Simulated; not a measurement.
A series of calculations on YSe

Part 1: Relaxation

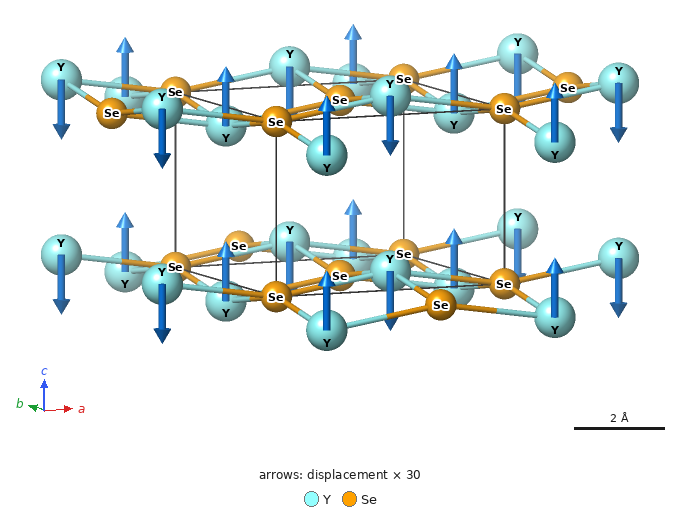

A relaxation of a crystal of YSe (built on the PbO type). The starting structure is drawn; blue arrows show the displacements (the part carried along by the change of the cell is left out), 30 times their true length.

A ball-and-stick model of the cell of the calculation, seen slightly off an axis.

Case: volume × 1.020.

Theory: DFT PBE, scalar-relativistic, plane waves, PAW. Settings: plane-wave cutoff 420 eV; k-point mesh 8 × 8 × 6; occupations gaussian; smearing width 0.05 eV; no spin polarisation; cell relaxed at fixed volume; force threshold 0.01 eV/Å; at most 40 steps.

Which element moves most?

Yttrium: up to 0.045 Å, against 0.000 Å for selenium.

Describe the change and its energy.

The largest moves relative to the cell, 0.045 Å, are those of Y atoms. Se stays in place. The drawn cell changes at constant volume: a = b 5.598 → 5.582 Å (−0.3 %), c 3.964 → 3.987 Å (+0.6 %). Near-neighbour distances that change, for instance: Se–Y 2.832 → 2.818 Å. The space group stays P4/nmm (No. 129). After 2 accepted moves (3 points after the start) the energy has fallen by 1.1 meV per atom. The largest force component goes from 0.052 to 0.0009 eV/Å. The pressure goes from −1.03 to −0.45 GPa. The SCF was repeated once at an unchanged geometry on a basis and grid sized afresh for the cell, which shifted the energy by less than 0.05 meV per atom at most.

Limits of the set-up: without a dispersion correction the spacing of layers or molecules that only dispersion holds together is unreliable.

Part 2: Relaxation

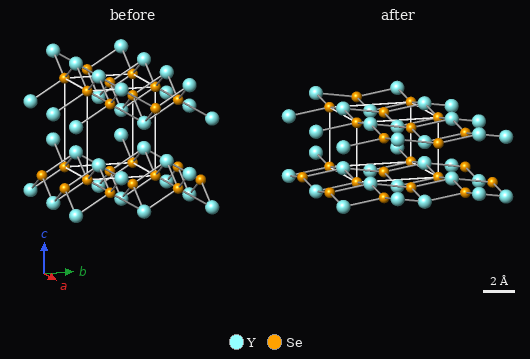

The structure of a crystal of YSe (built on the PbO type) before (left) and after (right) a relaxation, at one scale.

Style: ball-and-stick. Shown: the cell of the calculation, repeated 2 × 1 × 1 with one cell outlined, slightly off an axis.

All numbers below come from DFT PBE, scalar-relativistic, plane waves, PAW. (plane-wave cutoff 420 eV; k-point mesh 8 × 8 × 6; occupations gaussian; smearing width 0.05 eV; no spin polarisation; cell and atoms relaxed; force threshold 0.01 eV/Å; at most 60 steps)

### What changed between the two?

After 18 accepted moves (20 points after the start) the energy has fallen by 1.186 eV per cell of the calculation. Largest force component: 0.91 eV/Å at the start, 0.00028 eV/Å at the end. Pressure: 6.89 GPa at the start and −0.03 GPa at the end. The SCF was repeated twice at an unchanged geometry on a basis and grid sized afresh for the cell, which shifted the energy by 14.7 meV per cell of the calculation at most. The largest moves relative to the cell, 0.51 Å, are those of Y atoms. Se stays in place. Cell: a = b 4.649 → 5.562 Å (+19.6 %), c 5.859 → 3.938 Å (−32.8 %). Volume −3.8 %. Some distances before and after: Se–Se 3.288 → 3.933 Å, Se–Y 2.707 → 2.813 Å. Among the angles between lasting bonds that change: Se–Y–Se 118.3° → 162.6°, Y–Se–Y 118.3° → 162.6°, Se–Y–Se 74.8° → 88.7°. The space group stays P4/nmm (No. 129).

Limits of the set-up: without a dispersion correction the spacing of layers or molecules that only dispersion holds together is unreliable.

Part 3: A change

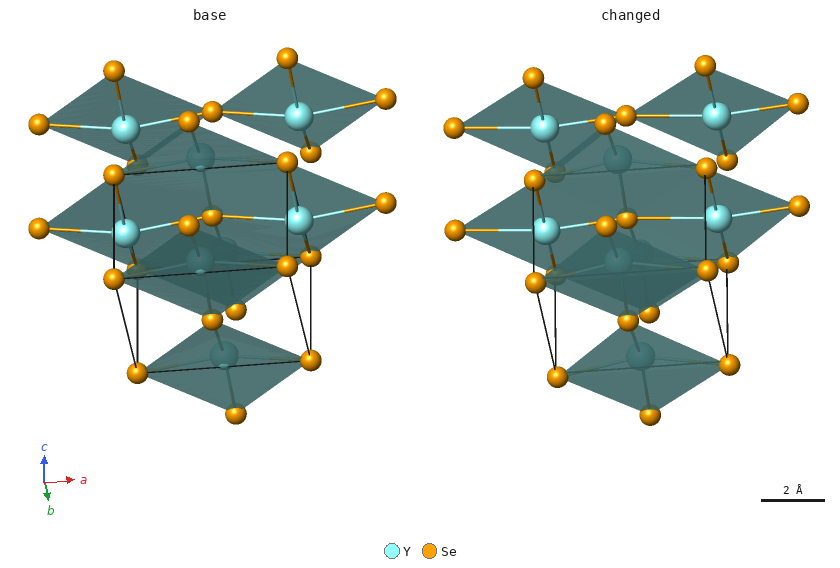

Left: a crystal of YSe (built on the PbO type). Right: the same structure after one change, at the same scale. A polyhedral model of the cell of the calculation, repeated 1 × 1 × 2 with one cell outlined, seen from a free direction.

These are results of DFT PBE, scalar-relativistic, plane waves, PAW, not measurements. Settings: plane-wave cutoff 420 eV; k-point mesh 8 × 8 × 6; occupations gaussian; smearing width 0.05 eV; no spin polarisation.

> What was changed?

The cell is strained by +1.9 % along [1 −2 −1], −0.7 % along [2 2 −3], −1.9 % along [2 0 3] (volume −0.7 %) and atoms are displaced by up to 0.17 Å (root mean square over those that move 0.12 Å) relative to the cell. No relaxation follows.

> What does the change do?

Among the bonded contacts that change: Se–Y 2.813 → 2.604 to 3.039 Å. The space group (tolerance 0.01 Å) goes from P4/nmm (No. 129) to P1 (No. 1). The energy rises by 81.2 meV per atom. Pressure: 0.0 GPa before, 1.7 GPa after. The principal stresses (compression positive) are 3.2 GPa along [3 1 1], 2.2 GPa roughly along [0 1 −1], −0.3 GPa roughly along [−1 1 3]. The largest force is 1.9 eV/Å, on a Y atom. The forces mostly point back along the displacements (cosine −0.85).

Limits of the set-up: without a dispersion correction the spacing of layers or molecules that only dispersion holds together is unreliable.

Part 4: Distortion

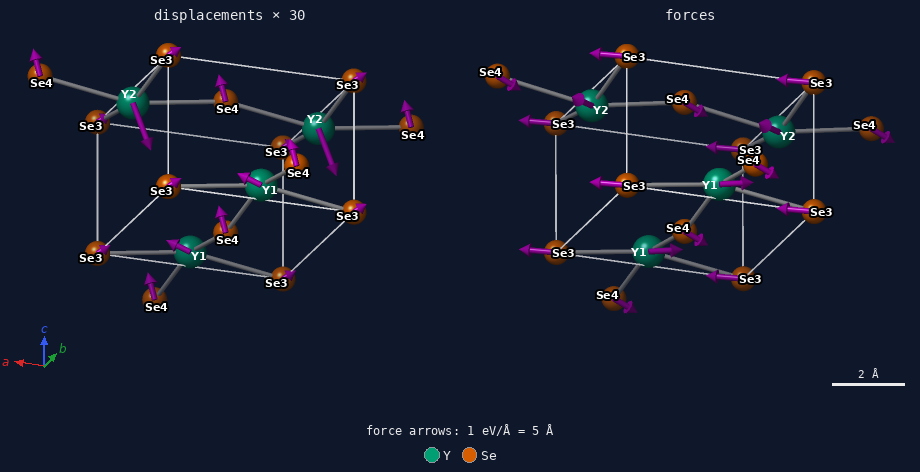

Left: solid YSe (built on the PbO type), with purple arrows for the displacements applied to it (without the part that the change of the cell carries along). Right: the displaced structure with the computed forces. Besides, the cell is strained by +0.7 % roughly along a, −0.6 % along [0 2 1], −2.2 % roughly along [0 −1 3] (volume −2.0 %). Style: ball-and-stick. Shown: the cell of the calculation, from a free direction.

Level of theory: DFT PBE, scalar-relativistic, plane waves, PAW. (plane-wave cutoff 420 eV; k-point mesh 8 × 8 × 6; occupations gaussian; smearing width 0.05 eV; no spin polarisation)

Describe the distortion and the response.

Atoms are displaced by up to 0.05 Å (root mean square over those that move 0.03 Å) relative to the cell: Se4 0.03 Å roughly along [1 0 3], Y2 0.05 Å along [−1 0 −3]. No relaxation follows. Near-neighbour distances before and after: Se–Y 2.813 → 2.782 to 2.872 Å. The space group (tolerance 0.01 Å) goes from P4/nmm (No. 129) to P1 (No. 1). The energy rises by 4.7 meV per atom. The pressure goes from 0.0 to 0.3 GPa. The principal stresses (compression positive) are 1.1 GPa roughly along b, 0.8 GPa roughly along c, −1.0 GPa roughly along a. The largest force is 0.22 eV/Å, on Se3, along [3 −2 1]. The forces point partly back along the displacements (cosine −0.51).

Limits of the set-up: without a dispersion correction the spacing of layers or molecules that only dispersion holds together is unreliable.

Wall time of the runs with 4 atoms in the input: PBE fixed-volume relaxation, 25 s; PBE single point (2 runs), 29 to 31 s each; PBE cell relaxation, 2.5 min. They ran on 2 threads of Arm Neoverse V2. Launch command: `dft run input.yaml --threads 2 --pin off --max-ram 2662MiB --backend cpu --events-out ev --progress --plain --runs-dir out`. This isn't a like-for-like benchmark. The hosts were shared with other jobs. The program was a development build.
